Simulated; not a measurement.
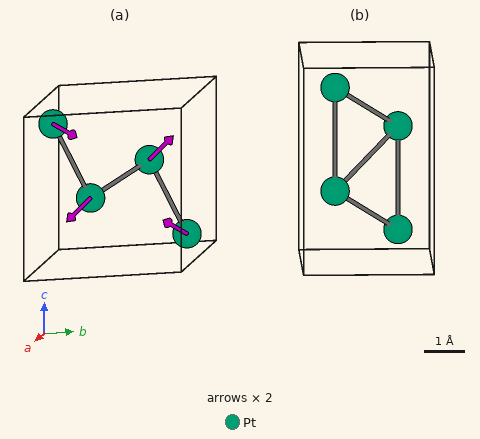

The structure of a crystal of Pt (built on the alpha-gallium_64 type) (coarse preliminary run) before (left) and after (right) a relaxation, at one scale. The purple arrows give the displacements (the part carried along by the change of the cell is left out), magnified 2 times.

The picture is a ball-and-stick view of the cell of the calculation, seen slightly off an axis.

Case: alpha-gallium type (Cmce, No. 64).

These are results of an electronic-structure code, DFT PBEsol, scalar-relativistic, plane waves, PAW, not measurements.

The input:
```yaml
crystal:
  lattice:
    - [2.1412864732, -3.629083475, 0.0]
    - [2.1412864732, 3.629083475, 0.0]
    - [0.0, 0.0, 4.2882694986]
  atoms:
    - { symbol: Pt, position: [0.1525, 0.8475, 0.0785] }
    - { symbol: Pt, position: [0.6525, 0.3475, 0.4215] }
    - { symbol: Pt, position: [0.8475, 0.1525, 0.9215] }
    - { symbol: Pt, position: [0.3475, 0.6525, 0.5785] }
basis:
  ecutwfc: 420
kpoints:
  mp_grid: { grid: [6, 6, 4] }
hamiltonian:
  xc: pbesol
scf:
  occupations: { method: gaussian, width: 0.1 }
  lower_state_search: "off"
output:
  forces: true
  stress: true
  eigenvalues: true
relax:
  adjacent_minimum: "off"
  f_tol: 0.04
  max_steps: 70
  cell: { stress_tol: 0.4 }
```

**Describe what moved and what it gained.**

The largest moves relative to the cell, 0.53 Å, are those of Pt1, Pt2, Pt3 and Pt4. Pt4 goes along [−2 2 1]. The volume changes by −8.7 %, with a = b 4.214 → 3.352 Å (−20.5 %), c 4.288 → 5.414 Å (+26.3 %), γ 118.9° → 90.0°. Near-neighbour distances that change, for instance: Pt1–Pt3 5.089 → 2.729 Å, Pt1–Pt2 3.916 → 2.729 Å, Pt1–Pt3 (another image) 2.314 → 2.730 Å, Pt1–Pt4 2.569 → 2.707 Å. New bonds form: Pt1–Pt2 (3.92 → 2.73 Å), Pt1–Pt3 (5.09 → 2.73 Å), Pt2–Pt4 (5.09 → 2.73 Å), Pt3–Pt4 (3.92 → 2.73 Å). The space group (tolerance 0.01 Å) goes from Cmce (No. 64) to I4/mmm (No. 139). The energy falls by 3.055 eV per cell of the calculation in 15 accepted moves (17 points after the start). Largest force component: 2.3 eV/Å at the start, 0.001 eV/Å at the end. Pressure: 24.85 GPa at the start and 0.01 GPa at the end. At 2 points the geometry stayed and the basis and grid were re-selected for the new cell (energy shift of 0.154 eV per cell of the calculation at most each time).

The PBEsol cell relaxation behind this (4 atoms in its input) took 91 s of wall time on one thread (processor not recorded). The program was a development build.
